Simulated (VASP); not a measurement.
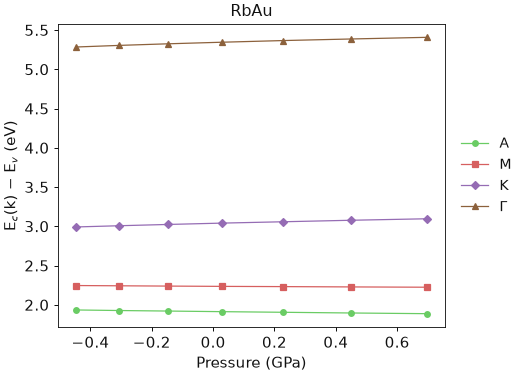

Lowest conduction level at each named k point, counted from the valence-band top at H.

System: RbAu, space group P-6m2, 2 atoms in the cell. The cell is scaled at fixed shape and fractional positions. At 44.61 Å³/atom, a = 4.853 Å, c = 4.375 Å (hexagonal axes). Computed with VASP 6.6.1: PBE, VASP PAW PBE potentials, release 64 (Rb_sv, Au), no spin polarisation, no spin-orbit coupling, 6×6×6 k mesh, 520 eV cutoff, Fermi-Dirac smearing of 0.05 eV.

### How does each level move from −0.4 GPa to 0.7 GPa?

A falls by 0.05 eV, M stays within 0.02 eV, K rises by 0.11 eV and Γ rises by 0.13 eV.

### Which of these conduction levels is lowest, and does that change?

The lowest is the one at A, over the whole range, so among these points the gap stays indirect.

### What are the pressure coefficients?

Straight lines through the points have slopes of −41 at A, −19 at M, +91 at K and +107 at Γ (meV per GPa).

The values:
```
pressure  A (eV)  M (eV)  K (eV)  Γ (eV)  volume (Å³/atom)
−0.4 GPa    1.94    2.25    2.99    5.28             47.29
−0.3 GPa    1.93    2.24    3.01    5.31             46.39
−0.1 GPa    1.92    2.24    3.02    5.33             45.50
 0.0 GPa    1.91    2.24    3.04    5.35             44.61
 0.2 GPa    1.91    2.23    3.06    5.37             43.72
 0.4 GPa    1.90    2.23    3.08    5.39             42.83
 0.7 GPa    1.89    2.23    3.10    5.41             41.93
```

Spin-orbit coupling is left out, which matters for Au. LDA, GGA and most meta-GGA functionals understate gaps. The usual form of RbAu is CsCl-type.

Wall times with 2 atoms in the input: PBE single point, 51 s; PBE equation of state (6 runs), 46 s to 1.7 min each. They ran on one MPI rank of Intel Xeon Platinum 8488C (Sapphire Rapids). Launch command: `mpirun -np 1 vasp_std > vasp.out`. This isn't a like-for-like benchmark. The hosts were shared with other jobs, which can slow a run.
